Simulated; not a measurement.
**CsI (Pm-3m): how far a G0W0 gap depends on its settings**

Aim: test how the G0W0 gap of CsI in the CsCl structure moves with the number of bands, the screening cutoff and the other choices.

Program: an electronic-structure code. G0W0, plane waves. Spin-unpolarised throughout; all numbers are computed.

1 further run of the same task is left out (it didn't finish).

## (1) The cell

The cell was relaxed beforehand with r2SCAN.

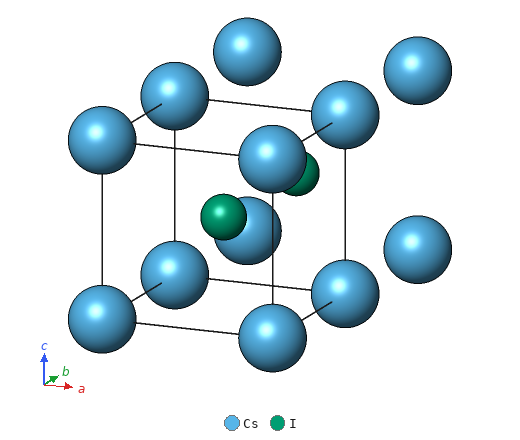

The cell seen slightly off an axis (caesium blue, iodine teal). 1×2×1 cells are drawn.

Structure file:

```cif
data_structure
_symmetry_space_group_name_H-M 'Pm-3m'
_symmetry_Int_Tables_number 221
_cell_length_a 4.6081
_cell_length_b 4.6081
_cell_length_c 4.6081
_cell_angle_alpha 90.000
_cell_angle_beta 90.000
_cell_angle_gamma 90.000
_cell_volume 97.85
loop_
_atom_site_label
_atom_site_type_symbol
_atom_site_symmetry_multiplicity
_atom_site_Wyckoff_symbol
_atom_site_fract_x
_atom_site_fract_y
_atom_site_fract_z
_atom_site_occupancy
Cs1 Cs 1 a 0.00000 0.00000 0.00000 1
I1 I 1 b 0.50000 0.50000 0.50000 1
```

## (2) From PBE, 90 empty bands, 110 eV

File input.yaml:

```yaml
crystal:
  lattice:
    - [4.6081405142, 0.0, 0.0]
    - [0.0, 4.6081405142, 0.0]
    - [0.0, 0.0, 4.6081405142]
  atoms:
    - { symbol: Cs, position: [0.0, 0.0, 0.0] }
    - { symbol: I, position: [0.5, 0.5, 0.5] }
kpoints:
  mp_grid: { grid: [2, 2, 2] }
hamiltonian:
  xc: pbe
scf:
  occupations: { method: fixed }
gw:
  n_empty_bands: 90
  ecut_chi: 110
  qp_bands: [v1, c1]
  qp_kpoints: band_edges
  screening: { model: godby_needs }
```

Run with:

```sh
> dft run input.yaml --threads 4 --pin off --max-ram 3686MiB --backend cpu --events-out ev --progress --plain --runs-dir out
```

What it wrote:

```text
Warning: RAYON_NUM_THREADS=4 ignored (pool sized by the plan → 4); use --threads N
Engine: dft, aarch64-unknown-linux-gnu
Pseudopotentials: kind: paw
Pseudopotential: Cs, paw, valence charge 9, recommended cutoff 420 eV (normal), Cs.paw
Pseudopotential: I, paw, valence charge 17, recommended cutoff 420 eV (normal), I.paw
Functional definition: PBE
  parameter kappa = 0.804
  parameter beta = 0.06672455060314922
  exchange = pbe_x(kappa = kappa, mu = beta*pi^2/3)
  correlation = pbe_c(beta = beta)
Crystal: 2 atoms, lattice volume = 97.854 Å³
Basis set: ecut = 420 eV, 1935 PW (Γ)
Bands: 17, of which v1, the nominal top of the filled ones, is band 13 counted from 1 (12 counted from 0)
Symmetry: 48 space group operations
Space group: Pm-3m (ITA 221), of the structure as read, at distance tolerance 4.6e-5 Å
k-points: 4 of 8
Non-local potential: Cs, projectors of the file, l = 0: 3, l = 1: 2, l = 2: 2, l = 3: 2
Non-local potential: I, projectors of the file, l = 0: 2, l = 1: 2, l = 2: 2, l = 3: 2
PAW form: soft (Blöchl's): semilocal exchange-correlation on the pseudo side does not see the compensation charge
PAW one-centre angular grid: Cs, 194 points (default); XC on 64 Gauss nodes
PAW one-centre angular grid: I, 590 points (default); XC on 64 Gauss nodes
Initial density: superposition of atomic densities (neutral atoms: chi_scale 0, normalization atom), corrected by the library's trained network
Initial wavefunctions: pseudopotential atomic-orbital guess
Functional: x = pbe(κ = 0.804, μ = 0.2195149727645171), c = pbe(β = 0.06672455060314922)
SCF iter   1: F=—  HF=-13186.549741 eV  |F-HF|=—  |Δ(HF+E_count)|=         —  Δρ=1.89e-3  dr2=9.81e-3  ethr=1.77e-3  ⟨swp⟩=5.2  Hψ=310  notcnv=0  defer=6
preconditioner: auto → Resta (q_TF=auto, 2.188 Å⁻¹)  ε∞=2.7  [insulator: Δε(μ)=3.813 eV  Ē_g=10.747 eV  n_scr=18 (ndim 8)  ℏωp=14.0 eV  f_vac=0.030  ε∞_Penn≈2.7]
SCF iter   2: F=—  HF=-13186.547328 eV  |F-HF|=—  |Δ(HF+E_count)|=   2.41e-3  Δρ=7.98e-4  dr2=1.63e-3  ethr=3.77e-5  ⟨swp⟩=3.2  Hψ=152  notcnv=0  defer=7
SCF iter   3: F=—  HF=-13186.546967 eV  |F-HF|=—  |Δ(HF+E_count)|=   3.61e-4  Δρ=2.61e-4  dr2=1.02e-4  ethr=6.25e-6  ⟨swp⟩=2.5  Hψ=103  notcnv=0  defer=7
SCF iter   4: F=—  HF=-13186.546997 eV  |F-HF|=—  |Δ(HF+E_count)|=   2.95e-5  Δρ=9.93e-5  dr2=9.17e-6  ethr=3.91e-7  ⟨swp⟩=2.0  Hψ=97  notcnv=0  defer=6
iter 5 did not close the SCF: its close was put off for the readings that it lacked (scf_convergence_deferred on its scf_iter line)
SCF iter   5: F=-13186.547011 eV  HF=-13186.547010 eV  |F-HF|=2.98e-7  |Δ(HF+E_count)|=   1.38e-5  Δρ=8.54e-6  dr2=6.06e-8  ethr=3.53e-8  ⟨swp⟩=2.0  Hψ=94  notcnv=0  defer=6
SCF iter   6: F=-13186.547011 eV  HF=-13186.547011 eV  |F-HF|=3.03e-8  |Δ(HF+E_count)|=   2.96e-7  Δρ=3.04e-6  dr2=5.94e-9  ethr=2.33e-10  ⟨swp⟩=4.8  Hψ=373  notcnv=0
SCF 1 converged in 6 iterations: F = -13186.547011 eV  dr2 = 5.94e-9
NSCF: frozen V_eff on 4 k-points
G₀W₀ screening: q 1/4
G₀W₀ screening: q 2/4
G₀W₀ screening: q 3/4
G₀W₀ screening: q 4/4
G₀W₀ self-energy: k 1/4
G₀W₀ self-energy: k 2/4
G₀W₀ self-energy: k 3/4
G₀W₀ self-energy: k 4/4
SCF converged after 6 iterations
Free energy (F): -13186.547011 eV
Harris-Foulkes:  -13186.547011 eV  (|F-HF|=3.03e-8)
Internal energy: -13186.547011 eV  (E = F + TS)
E sigma→0 (E₀):  -13186.547011 eV
Fermi energy:    3.842951 eV
--- Per-component energies (eV) ---
  E_band       = -437.723923
  E_kinetic    = 332.235322
  E_local      = -2481.485479  (includes V_loc(G=0)·N_el)
  E_nonlocal   = -59.762511
  E_hartree    = 1233.302899
  E_xc         = -303.082980
  E_vxc        = -255.982197  (∫ρ·V_xc dr)
  E_paw        = -9884.127540  (= ΣΔE_a)
  E_vpaw       = -439.335078  (= ΣTr[D̂ρ^β])
  E_aug_tail   = -0.000013  (compensation charges beyond the density's cutoff)
  E_ewald      = -2023.626710
  E_smearing   = -0.000000  (= −TS)
  E_closure    = 0.000000  (closes the sum)
  Σ components = -13186.547011   (vs F -13186.547011, Δ=0.00e0)
--- Band table (eV) ---
  k-point 0: bands = ["-38.9322", "-38.9322", "-38.9322", "-38.9318", "-38.9318", "-16.7037", "-6.7403", "-3.4086", "-3.4086", "-3.4086", "3.7498", "3.7498", "3.7498", "7.5834", "7.9942", "7.9942", "11.4542"]
  k-point 1: bands = ["-38.9322", "-38.9322", "-38.9322", "-38.9318", "-38.9316", "-16.6821", "-6.7536", "-3.5327", "-3.3527", "-3.3527", "2.3355", "3.6149", "3.6149", "8.9562", "10.1811", "10.3922", "10.5604"]
  k-point 2: bands = ["-38.9322", "-38.9322", "-38.9322", "-38.9317", "-38.9315", "-16.6624", "-6.5797", "-3.7384", "-3.7384", "-3.3172", "2.9963", "2.9963", "3.8430", "8.0145", "8.6963", "9.8527", "9.8527"]
  k-point 3: bands = ["-38.9322", "-38.9322", "-38.9322", "-38.9316", "-38.9316", "-16.6439", "-6.4825", "-3.6410", "-3.6410", "-3.6410", "2.5938", "2.5938", "2.5938", "10.8727", "10.8727", "10.8727", "11.5130"]
--- G₀W₀: ω_p = 19.1406 eV, 8 q-points, 90 empty bands' worth ---
  eigenvalues of the whole cell's RPA ε∞ on this k-mesh (on a slab, of 1 + 4πα/V) = 3.8100, 3.8100, 3.8100; static W/v taken at q = 0 is 0.262469
  GN-PPA: 218362/553481 pairs with Re ω̃² < 0 across q-mesh
  bands read: the sum over 103 bands ends inside a degenerate multiplet in 1 slot, whose members it reads at an even weight; the widest, k=0: bands 103 to 105 (counted from 1) at 1/3 each
  gw.qp_kpoints: band_edges: 4 of 4 stored k-points solved, in 1 pass; an edge of the gap read off the rows below is read off those points alone
    ik  band        ε_KS         Σx   Σc(E_QP)       V_xc       Z   E_QP_lin       E_QP  E_QP is
     0    13      3.7498   -17.4848     2.2724   -14.1261  0.8012     2.6527     2.6634  root
     0    14      7.5834    -4.6324    -3.4434    -8.6243  0.8367     8.1343     8.1320  root
     1    13      3.6149   -17.0746     2.2722   -13.6882  0.8004     2.4903     2.5007  root
     1    14      8.9562    -3.6974    -3.6127    -7.9663  0.8291     9.6173     9.6125  root
     2    13      3.8430   -17.5208     2.2865   -14.1545  0.8009     2.7523     2.7632  root
     2    14      8.0145    -3.8334    -3.3481    -7.7057  0.8351     8.5409     8.5388  root
     3    13      2.5938   -15.7407     2.2920   -12.1787  0.7983     1.3101     1.3238  root
     3    14     10.8727    -4.7145    -3.4775    -8.8410  0.8287    11.5227    11.5217  root
```

Run time: 4 s. Hardware: 4 threads of Arm Neoverse N1, shared host; peak memory 0.4 GiB.

On its 2×2×2 mesh the gap goes from 3.74 eV (PBE) to 5.37 eV, a shift of +1.63 eV, with 90 empty bands and a screening cutoff of 110 eV. The renormalisation factors Z of the two edge bands lie between 0.80 and 0.84.

## (3) From PBE, 60 empty bands, 80 eV

Edit input.yaml of step 2 so:

```diff
@@ -15,4 +15,4 @@
 gw:
-  n_empty_bands: 90
-  ecut_chi: 110
+  n_empty_bands: 60
+  ecut_chi: 80
   qp_bands: [v1, c1]
```

Run with:

```sh
> dft run input.yaml --threads 4 --pin off --max-ram 3686MiB --backend cpu --events-out ev --progress --plain --runs-dir out
```

What it wrote:

```text
Warning: RAYON_NUM_THREADS=4 ignored (pool sized by the plan → 4); use --threads N
[... 9 set-up lines as earlier in the session ...]
Crystal: 2 atoms, lattice volume = 97.854 Å³
Basis set: ecut = 420 eV, 1935 PW (Γ)
Bands: 17, of which v1, the nominal top of the filled ones, is band 13 counted from 1 (12 counted from 0)
[... 2 set-up lines as earlier in the session ...]
k-points: 4 of 8
[... 8 set-up lines as earlier in the session ...]
SCF iter   1: F=—  HF=-13186.549741 eV  |F-HF|=—  |Δ(HF+E_count)|=         —  Δρ=1.89e-3  dr2=9.81e-3  ethr=1.77e-3  ⟨swp⟩=5.2  Hψ=310  notcnv=0  defer=6
preconditioner: auto → Resta (q_TF=auto, 2.188 Å⁻¹)  ε∞=2.7  [insulator: Δε(μ)=3.813 eV  Ē_g=10.747 eV  n_scr=18 (ndim 8)  ℏωp=14.0 eV  f_vac=0.030  ε∞_Penn≈2.7]
SCF iter   2: F=—  HF=-13186.547328 eV  |F-HF|=—  |Δ(HF+E_count)|=   2.41e-3  Δρ=7.98e-4  dr2=1.63e-3  ethr=3.77e-5  ⟨swp⟩=3.2  Hψ=152  notcnv=0  defer=7
SCF iter   3: F=—  HF=-13186.546967 eV  |F-HF|=—  |Δ(HF+E_count)|=   3.61e-4  Δρ=2.61e-4  dr2=1.02e-4  ethr=6.25e-6  ⟨swp⟩=2.5  Hψ=103  notcnv=0  defer=7
SCF iter   4: F=—  HF=-13186.546997 eV  |F-HF|=—  |Δ(HF+E_count)|=   2.95e-5  Δρ=9.93e-5  dr2=9.17e-6  ethr=3.91e-7  ⟨swp⟩=2.0  Hψ=97  notcnv=0  defer=6
iter 5 did not close the SCF: its close was put off for the readings that it lacked (scf_convergence_deferred on its scf_iter line)
SCF iter   5: F=-13186.547011 eV  HF=-13186.547010 eV  |F-HF|=2.98e-7  |Δ(HF+E_count)|=   1.38e-5  Δρ=8.54e-6  dr2=6.06e-8  ethr=3.53e-8  ⟨swp⟩=2.0  Hψ=94  notcnv=0  defer=6
SCF iter   6: F=-13186.547011 eV  HF=-13186.547011 eV  |F-HF|=3.03e-8  |Δ(HF+E_count)|=   2.96e-7  Δρ=3.04e-6  dr2=5.94e-9  ethr=2.33e-10  ⟨swp⟩=4.8  Hψ=373  notcnv=0
SCF 1 converged in 6 iterations: F = -13186.547011 eV  dr2 = 5.94e-9
NSCF: frozen V_eff on 4 k-points
G₀W₀ screening: q 1/4
G₀W₀ screening: q 2/4
G₀W₀ screening: q 3/4
G₀W₀ screening: q 4/4
G₀W₀ self-energy: k 1/4
G₀W₀ self-energy: k 2/4
G₀W₀ self-energy: k 3/4
G₀W₀ self-energy: k 4/4
SCF converged after 6 iterations
Free energy (F): -13186.547011 eV
Harris-Foulkes:  -13186.547011 eV  (|F-HF|=3.03e-8)
Internal energy: -13186.547011 eV  (E = F + TS)
E sigma→0 (E₀):  -13186.547011 eV
Fermi energy:    3.842951 eV
--- Per-component energies (eV) ---
  E_band       = -437.723923
  E_kinetic    = 332.235322
  E_local      = -2481.485479  (includes V_loc(G=0)·N_el)
  E_nonlocal   = -59.762511
  E_hartree    = 1233.302899
  E_xc         = -303.082980
  E_vxc        = -255.982197  (∫ρ·V_xc dr)
  E_paw        = -9884.127540  (= ΣΔE_a)
  E_vpaw       = -439.335078  (= ΣTr[D̂ρ^β])
  E_aug_tail   = -0.000013  (compensation charges beyond the density's cutoff)
  E_ewald      = -2023.626710
  E_smearing   = -0.000000  (= −TS)
  E_closure    = 0.000000  (closes the sum)
  Σ components = -13186.547011   (vs F -13186.547011, Δ=0.00e0)
--- Band table (eV) ---
  k-point 0: bands = ["-38.9322", "-38.9322", "-38.9322", "-38.9318", "-38.9318", "-16.7037", "-6.7403", "-3.4086", "-3.4086", "-3.4086", "3.7498", "3.7498", "3.7498", "7.5834", "7.9942", "7.9942", "11.4542"]
  k-point 1: bands = ["-38.9322", "-38.9322", "-38.9322", "-38.9318", "-38.9316", "-16.6821", "-6.7536", "-3.5327", "-3.3527", "-3.3527", "2.3355", "3.6149", "3.6149", "8.9562", "10.1811", "10.3922", "10.5604"]
  k-point 2: bands = ["-38.9322", "-38.9322", "-38.9322", "-38.9317", "-38.9315", "-16.6624", "-6.5797", "-3.7384", "-3.7384", "-3.3172", "2.9963", "2.9963", "3.8430", "8.0145", "8.6963", "9.8527", "9.8527"]
  k-point 3: bands = ["-38.9322", "-38.9322", "-38.9322", "-38.9316", "-38.9316", "-16.6439", "-6.4825", "-3.6410", "-3.6410", "-3.6410", "2.5938", "2.5938", "2.5938", "10.8727", "10.8727", "10.8727", "11.5130"]
--- G₀W₀: ω_p = 19.1406 eV, 8 q-points, 60 empty bands' worth ---
  eigenvalues of the whole cell's RPA ε∞ on this k-mesh (on a slab, of 1 + 4πα/V) = 3.8091, 3.8091, 3.8091; static W/v taken at q = 0 is 0.262527
  GN-PPA: 90514/214981 pairs with Re ω̃² < 0 across q-mesh
  bands read: the sum over 73 bands ends inside a degenerate multiplet in 3 slots, whose members it reads at an even weight; the widest, k=0: bands 73 to 75 (counted from 1) at 1/3 each
  gw.qp_kpoints: band_edges: 4 of 4 stored k-points solved, in 1 pass; an edge of the gap read off the rows below is read off those points alone
    ik  band        ε_KS         Σx   Σc(E_QP)       V_xc       Z   E_QP_lin       E_QP  E_QP is
     0    13      3.7498   -17.4848     2.4148   -14.1261  0.8024     2.7989     2.8059  root
     0    14      7.5834    -4.6324    -3.3449    -8.6243  0.8381     8.2337     8.2304  root
     1    13      3.6149   -17.0746     2.4111   -13.6882  0.8017     2.6330     2.6396  root
     1    14      8.9562    -3.6974    -3.4974    -7.9663  0.8302     9.7336     9.7278  root
     2    13      3.8430   -17.5208     2.4300   -14.1545  0.8016     2.9007     2.9068  root
     2    14      8.0145    -3.8334    -3.2493    -7.7057  0.8365     8.6407     8.6375  root
     3    13      2.5938   -15.7407     2.4144   -12.1787  0.8001     1.4330     1.4462  root
     3    14     10.8727    -4.7145    -3.3557    -8.8410  0.8410    11.6537    11.6435  root
```

It took 2.6 s on 4 threads of Arm Neoverse N1, shared host; peak memory 0.35 GiB.

On its 2×2×2 mesh the gap goes from 3.74 eV (PBE) to 5.32 eV, a shift of +1.58 eV, with 60 empty bands and a screening cutoff of 80 eV. The renormalisation factors Z of the two edge bands lie between 0.80 and 0.84.

## (4) From LDA, 30 empty bands, 40 eV

Edit input.yaml of step 3 so:

```diff
@@ -11,3 +11,3 @@
 hamiltonian:
-  xc: pbe
+  xc: lda
 scf:
@@ -15,6 +15,6 @@
 gw:
-  n_empty_bands: 60
-  ecut_chi: 80
+  n_empty_bands: 30
+  ecut_chi: 40
   qp_bands: [v1, c1]
   qp_kpoints: band_edges
-  screening: { model: godby_needs }
+  screening: { model: contour_deformation }
```

Run with:

```sh
> dft run input.yaml --threads 4 --pin off --max-ram 3686MiB --backend cpu --events-out ev --progress --plain --runs-dir out
```

What it wrote:

```text
Warning: RAYON_NUM_THREADS=4 ignored (pool sized by the plan → 4); use --threads N
[... 4 set-up lines as earlier in the session ...]
Functional definition: SPW92
  exchange = slater_x
  correlation = pw_c
Crystal: 2 atoms, lattice volume = 97.854 Å³
Basis set: ecut = 420 eV, 1935 PW (Γ)
Bands: 17, of which v1, the nominal top of the filled ones, is band 13 counted from 1 (12 counted from 0)
[... 2 set-up lines as earlier in the session ...]
k-points: 4 of 8
[... 3 set-up lines as earlier in the session ...]
PAW frozen core: Cs, regenerated for the run's functional, and the local potential with it (the file was generated under x = pbe(κ = 0.804, μ = 0.2195149727645171), c = pbe(β = 0.06672455060314922))
PAW frozen core: I, regenerated for the run's functional, and the local potential with it (the file was generated under x = pbe(κ = 0.804, μ = 0.2195149727645171), c = pbe(β = 0.06672455060314922))
[... 4 set-up lines as earlier in the session ...]
Functional: x = slater, c = lda
SCF iter   1: F=—  HF=-12863.610368 eV  |F-HF|=—  |Δ(HF+E_count)|=         —  Δρ=3.57e-3  dr2=8.80e-3  ethr=1.77e-3  ⟨swp⟩=5.2  Hψ=310  notcnv=0  defer=6
preconditioner: auto → Resta (q_TF=auto, 2.188 Å⁻¹)  ε∞=2.8  [insulator: Δε(μ)=3.415 eV  Ē_g=10.546 eV  n_scr=18 (ndim 8)  ℏωp=14.0 eV  f_vac=0.030  ε∞_Penn≈2.8]
SCF iter   2: F=—  HF=-12863.607598 eV  |F-HF|=—  |Δ(HF+E_count)|=   2.77e-3  Δρ=1.74e-3  dr2=1.60e-3  ethr=3.38e-5  ⟨swp⟩=2.5  Hψ=136  notcnv=0  defer=7
SCF iter   3: F=—  HF=-12863.607125 eV  |F-HF|=—  |Δ(HF+E_count)|=   4.72e-4  Δρ=2.55e-4  dr2=6.08e-5  ethr=6.14e-6  ⟨swp⟩=2.8  Hψ=130  notcnv=0  defer=6
SCF iter   4: F=—  HF=-12863.607111 eV  |F-HF|=—  |Δ(HF+E_count)|=   1.46e-5  Δρ=9.00e-5  dr2=9.10e-6  ethr=2.34e-7  ⟨swp⟩=2.0  Hψ=120  notcnv=0  defer=6
SCF iter   5: F=—  HF=-12863.607112 eV  |F-HF|=—  |Δ(HF+E_count)|=   1.56e-6  Δρ=1.83e-5  dr2=2.71e-7  ethr=3.50e-8  ⟨swp⟩=3.0  Hψ=124  notcnv=0  defer=6
SCF iter   6: F=-12863.607112 eV  HF=-12863.607112 eV  |F-HF|=7.22e-10  |Δ(HF+E_count)|=   3.07e-8  Δρ=2.68e-6  dr2=8.54e-9  ethr=3.85e-10  ⟨swp⟩=7.2  Hψ=320  notcnv=0
SCF 1 converged in 6 iterations: F = -12863.607112 eV  dr2 = 8.54e-9
NSCF: frozen V_eff on 4 k-points
G₀W₀ screening: q 1/4
G₀W₀ screening: q 2/4
G₀W₀ screening: q 3/4
G₀W₀ screening: q 4/4
G₀W₀ self-energy: k 1/4
G₀W₀ self-energy: k 2/4
G₀W₀ self-energy: k 3/4
G₀W₀ self-energy: k 4/4
SCF converged after 6 iterations
Free energy (F): -12863.607112 eV
Harris-Foulkes:  -12863.607112 eV  (|F-HF|=7.22e-10)
Internal energy: -12863.607112 eV  (E = F + TS)
E sigma→0 (E₀):  -12863.607112 eV
Fermi energy:    3.569992 eV
--- Per-component energies (eV) ---
  E_band       = -444.878596
  E_kinetic    = 332.921245
  E_local      = -2489.460160  (includes V_loc(G=0)·N_el)
  E_nonlocal   = -52.427125
  E_hartree    = 1232.259194
  E_xc         = -300.494982
  E_vxc        = -255.827517  (∫ρ·V_xc dr)
  E_paw        = -9563.830395  (= ΣΔE_a)
  E_vpaw       = -444.605448  (= ΣTr[D̂ρ^β])
  E_aug_tail   = 0.000050  (compensation charges beyond the density's cutoff)
  E_ewald      = -2023.626710
  E_core_change = 1.051771  (= ΣΔE_core)
  E_smearing   = -0.000000  (= −TS)
  E_closure    = -0.000000  (closes the sum)
  Σ components = -12863.607112   (vs F -12863.607112, Δ=0.00e0)
--- Band table (eV) ---
  k-point 0: bands = ["-39.1853", "-39.1853", "-39.1853", "-39.1848", "-39.1848", "-17.0146", "-7.1237", "-3.6423", "-3.6423", "-3.6423", "3.4729", "3.4729", "3.4729", "6.9207", "7.4866", "7.4866", "11.1033"]
  k-point 1: bands = ["-39.1854", "-39.1854", "-39.1853", "-39.1848", "-39.1846", "-16.9923", "-7.1336", "-3.7864", "-3.5830", "-3.5830", "1.9850", "3.3305", "3.3305", "8.4469", "9.6067", "9.8643", "10.0929"]
  k-point 2: bands = ["-39.1854", "-39.1854", "-39.1854", "-39.1847", "-39.1845", "-16.9721", "-6.9622", "-3.9933", "-3.9933", "-3.5453", "2.6986", "2.6986", "3.5700", "7.4629", "8.1937", "9.4378", "9.4378"]
  k-point 3: bands = ["-39.1854", "-39.1854", "-39.1854", "-39.1845", "-39.1845", "-16.9530", "-6.8651", "-3.8896", "-3.8896", "-3.8896", "2.2722", "2.2722", "2.2722", "10.3540", "10.3540", "10.3540", "11.1001"]
--- G₀W₀: contour deformation, 5 samples at zero and on the imaginary axis and 1 off it, 8 q-points, 30 empty bands' worth ---
  eigenvalues of the whole cell's RPA ε∞ on this k-mesh (on a slab, of 1 + 4πα/V) = 4.2252, 4.2252, 4.2252; static W/v taken at q = 0 is 0.236676
  bands read: the sum over 43 bands ends inside a degenerate multiplet in 4 slots, whose members it reads at an even weight; the widest, k=0: bands 42 to 44 (counted from 1) at 2/3 each
  gw.qp_kpoints: band_edges: 4 of 4 stored k-points solved, in 1 pass; an edge of the gap read off the rows below is read off those points alone
    ik  band        ε_KS         Σx   Σc(E_QP)       V_xc       Z   E_QP_lin       E_QP  E_QP is
     0    13      3.4729   -17.5065     2.7281   -14.4112  0.7842     3.1033     3.1057  root
     0    14      6.9207    -4.6870    -3.3449    -9.2669  0.8161     8.1838     8.1557  root
     1    13      3.3305   -17.0660     2.7146   -13.9489  0.7827     2.9251     2.9280  root
     1    14      8.4469    -3.5748    -3.4879    -8.2992  0.8049     9.7176     9.6834  root
     2    13      3.5700   -17.5454     2.7499   -14.4360  0.7839     3.2082     3.2105  root
     2    14      7.4629    -3.7935    -3.2421    -8.1637  0.8140     8.6145     8.5909  root
     3    13      2.2722   -15.6612     2.6677   -12.4075  0.7763     1.6794     1.6862  root
     3    14     10.3540    -4.7560    -3.3240    -9.3656  0.8058    11.6765    11.6396  root
```

Run time: 1.8 s. Hardware: 4 threads of Arm Neoverse N1, shared host; peak memory 0.31 GiB.

With 30 empty bands and 40 eV for the screening, the 2×2×2 mesh shows 3.35 eV for LDA and 4.95 eV for the quasiparticles (+1.60 eV). The renormalisation factors Z of the two edge bands lie between 0.78 and 0.82.

## (5) All runs side by side

| start | potentials | frequencies | empty bands | cutoff (eV) | mesh | Kohn-Sham gap (eV) | G0W0 gap (eV) |
| --- | --- | --- | --- | --- | --- | --- | --- |
| PBE | PAW | pole | 90 | 110 | 2×2×2 | 3.74 | 5.37 |
| PBE | PAW | pole | 60 | 80 | 2×2×2 | 3.74 | 5.32 |
| LDA | PAW | full | 30 | 40 | 2×2×2 | 3.35 | 4.95 |

Gaps are those on each run's own mesh.

**Reading.** Over the runs in the table the G0W0 gap on the mesh spans 4.95 to 5.37 eV, and the shift from the starting levels +1.58 to +1.63 eV; where more than one setting differs between two runs, no single one explains their difference. G0W0 values are finite-basis, finite-mesh values. Spin-orbit coupling is left out.
